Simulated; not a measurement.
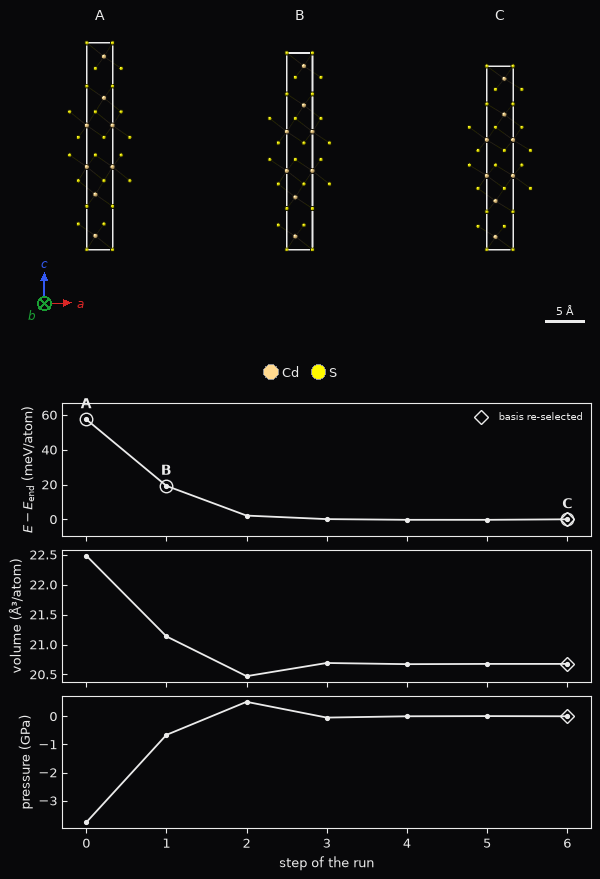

Frames of a relaxation of solid Cd2S3 (built on the tetradymite_166 type), marked on the history of the run. Style: ball-and-stick. Shown: the conventional cell (3 times the calculation's cell), along the b axis. Lengths and directions refer to the drawn axes.

Case: tetradymite type (R-3m, No. 166).

Computed with an electronic-structure code, DFT PBE, scalar-relativistic, plane waves, PAW. (plane-wave cutoff 420 eV; k-point mesh 12 × 12 × 12; occupations gaussian; smearing width 0.1 eV; no spin polarisation; cell and atoms relaxed; force threshold 0.01 eV/Å; at most 80 steps)

Q: Describe the path.

A: The largest moves relative to the cell, 0.072 Å, are those of S atoms. Largest moves by element: S 0.072 Å, Cd 0.056 Å. The drawn cell changes as follows: a = b 3.826 → 3.894 Å (+1.8 %), c 26.604 → 23.612 Å (−11.2 %); the volume changes by −8.0 %. Among the contacts that change: Cd–S 2.833 → 2.777 Å, Cd–S 2.682 → 2.631 Å. Bond angles that change, for instance: Cd–S–Cd 91.0° → 95.5°, S–Cd–S 91.0° → 95.5°, S–Cd–S 91.9° → 87.6°. The space group stays R-3m (No. 166). After 5 accepted moves (6 points after the start) the energy has fallen by 57.5 meV per atom. Largest force component: 0.16 eV/Å at the start, 0.001 eV/Å at the end. The pressure goes from −3.77 to 0.00 GPa. At 1 point the geometry stayed and the basis and grid were re-selected for the new cell (energy shift of 0.3 meV per atom at most each time). Cost: 74 s on 1 thread of AMD EPYC 9B45 (Zen 5) (shared host), peak memory 0.82 GiB. Energy changes below include the shifts from bases selected anew. From step 0 to 1: S atoms move most (0.02 Å), volume −6.0 %, energy −38.2 meV per atom. From step 1 to 6: S atoms move most (0.06 Å), volume −2.2 %, energy −19.2 meV per atom.
